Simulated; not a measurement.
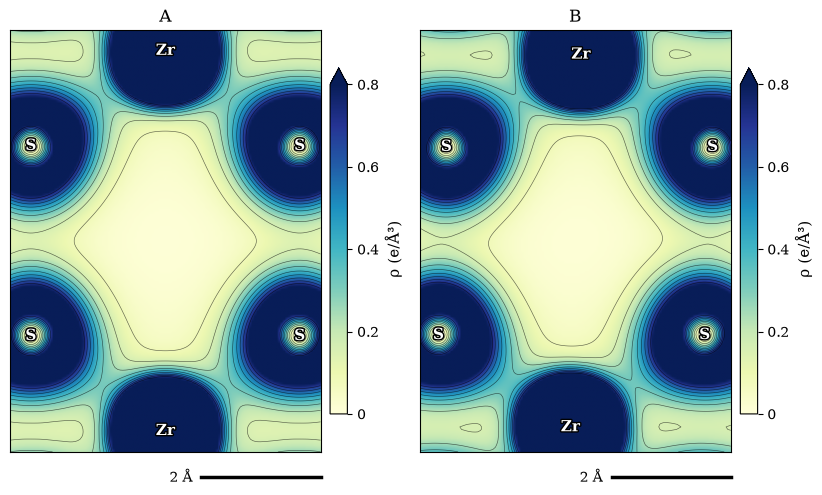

ZrS$_{2}$. The valence pseudo-density of two cells that differ in size and shape, on the (011̄) plane of each (indices in the axes of the calculation cell), at one length scale and on one colour scale: A has 21.7 Å³ an atom and B 20.4.

Level of theory: DFT, r2SCAN, plane waves, PAW.

The larger cell:

```xyz
3
Lattice="0.0000 3.1909 3.1909 3.1909 0.0000 3.1909 3.1909 3.1909 0.0000" Properties=species:S:1:pos:R:3 pbc="T T T"
Zr    0.0000    0.0000    0.0000
S     1.5955    1.5955    1.5955
S     4.7864    4.7864    4.7864
```

The smaller cell: a = 4.469 Å, b = 4.469 Å, c = 4.469 Å, α = 58.68°, β = 58.68°, γ = 58.68°.

### What changes from the larger cell to the smaller?

From the larger cell to the smaller, Zr–S goes from 2.76 to 2.70 Å, and the density at its midpoint from 0.32 to 0.36 e/Å³; the pressure goes from −6 to 0.0 GPa.

Time and hardware: of two timed runs behind this (r2SCAN single point; inputs of 3 atoms), the shorter took 8.2 s of wall time and the longer 13 s, on 2 threads (processor not recorded). The program was a development build.
